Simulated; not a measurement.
Input

```
crystal:
  lattice:
    - [0.0, 3.94807909, 4.34556253]
    - [2.32785324, 0.0, 4.34556253]
    - [2.32785324, 3.94807909, 0.0]
  atoms:
    - { symbol: Si, position: [0.07906103, 0.42093897, 0.07906103] }
    - { symbol: Si, position: [0.42093897, 0.07906103, 0.42093897] }
    - { symbol: Si, position: [0.17093897, 0.82906103, 0.17093897] }
    - { symbol: Si, position: [0.82906103, 0.17093897, 0.82906103] }
    - { symbol: Mo, position: [0.75, 0.75, 0.75] }
    - { symbol: Mo, position: [0.5, 0.5, 0.5] }
kpoints:
  mp_grid: { grid: [6, 6, 6] }
hamiltonian:
  xc: pbesol
scf:
  occupations: { method: fermi_dirac, width: 0.03 }
relax:
  f_tol: 0.01
  cell: {}
  max_steps: 120
output:
  write_density: true
  write_potential: true
  elf: true
  volumetric_format: npy
```

Command:

```sh
dft run input.yaml --threads 2 --pin off --max-ram 2211MiB --backend cpu --events-out ev --progress --plain --runs-dir out
```

Below, planes, directions and counts refer to the conventional cell (a = 4.57 Å, b = 7.96 Å, c = 8.73 Å, α = 90.00°, β = 90.00°, γ = 90.00°).

The fields are those of the run's last geometry, not of the input's.

Space group Fddd; a cell that goes back to a database of computed crystals (as listed there, or changed since), not necessarily the ambient phase; started from the Al2Ru-70 prototype, which need not be the ambient phase; computed without spin polarisation.

Theory: DFT, PBEsol, plane waves, PAW.

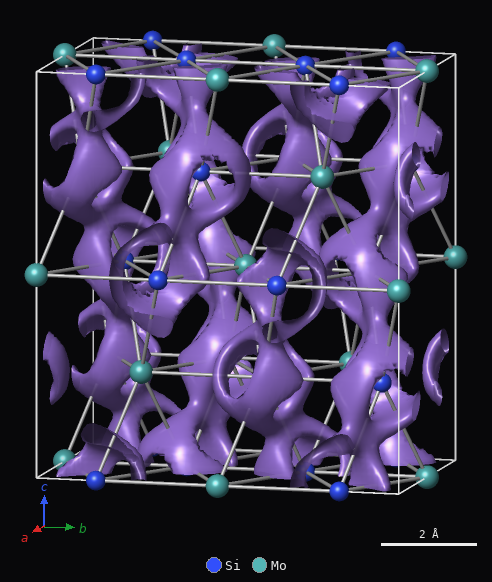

Si$_{2}$Mo. Isosurface of the electron localisation function at 0.65 (purple), seen slightly off an axis. Only the valence region is drawn (cores and ρ < 0.01 e/Å³ removed). Sticks mark near contacts.

In a PAW calculation such maps are meaningful between the atoms, not at the nuclei.

Question: Identify the bonds, lone pairs and shells in this picture.

Answer: At this value the surface marks out channels that run through the cell in one direction, counted in one cell of 24 atoms. Regions shared between cells count once. Profiles from the grid: Si–Si (2.54 Å): the ELF peaks at about 0.70 between the atoms. Si–Mo (2.56 Å): the ELF peaks at about 0.70 in the valence shell of Si, 0.9 Å from its nucleus, and is about 0.40 at the midpoint.

Time and hardware: the PBEsol relaxation behind this (6 atoms in its input) took 27 s on 2 threads of Arm Neoverse V2, with a peak memory of 0.42 GiB. The host was shared, so the time is rough. The program was a development build.
